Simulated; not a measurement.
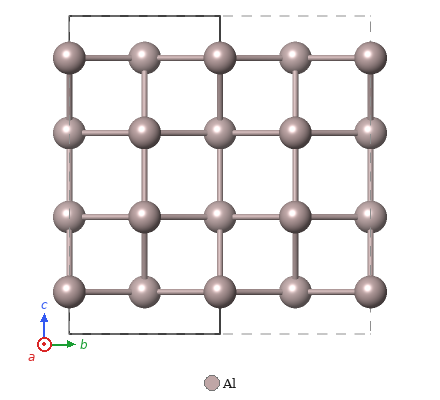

The structure, seen along [100]; the drawing may span several cells.

Structure (in its standard cell), the end point of a relaxation with the program, DFT PBE, scalar-relativistic, plane waves, PAW; the starting structure was generated, so it need not be a known form of this composition:

```
Al
1.0
     2.80422    0.00000    0.00000
     0.00000    4.91941    0.00000
     0.00000    0.00000   10.38333
Al
8
Cartesian
  0.0000 0.0000 9.0111
  1.4021 0.0000 6.5639
  0.0000 2.4597 3.8194
  1.4021 2.4597 1.3723
  1.4021 0.0000 3.8194
  0.0000 0.0000 1.3723
  1.4021 2.4597 9.0111
  0.0000 2.4597 6.5639
```

> Predict the [100] zone-axis pattern (200 kV, kinematic, B = 0.8 Å²).

The spots form a rectangular net whose two shortest vectors correspond to d = 5.19 Å and 2.46 Å, 90.0° apart. They are 0 0 2 and 0 2 0. The pattern has symmetry 2mm. The lattice centring (F) removes all reflections that break h + k = 2n, h + l = 2n; reflections such as 0 4 -2, 0 4 2 are allowed by the space group alone, but for these atoms absent or too weak to see.

Strongest reflections with d > 0.98 Å, one of each family (|F|² from tabulated Gaussian fits of the electron scattering factors, times a small damping for the curvature of the Ewald sphere):

| hkl | d (Å) | I (strongest = 100) |
| --- | --- | --- |
| 0 0 4 | 2.596 | 100 |
| 0 2 0 | 2.460 | 90 |
| 0 2 4 | 1.785 | 36 |
| 0 0 8 | 1.298 | 13 |
| 0 4 0 | 1.230 | 12 |
| 0 2 8 | 1.148 | 9 |

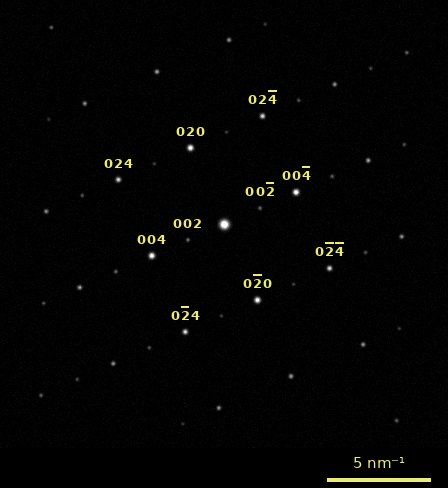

Calculated pattern, seen from the source side with [100] pointing towards the source.

Run time: the PBE cell relaxation behind this (2 atoms in its input) took 2.6 min of wall time on one thread (processor not recorded). The program was a development build.
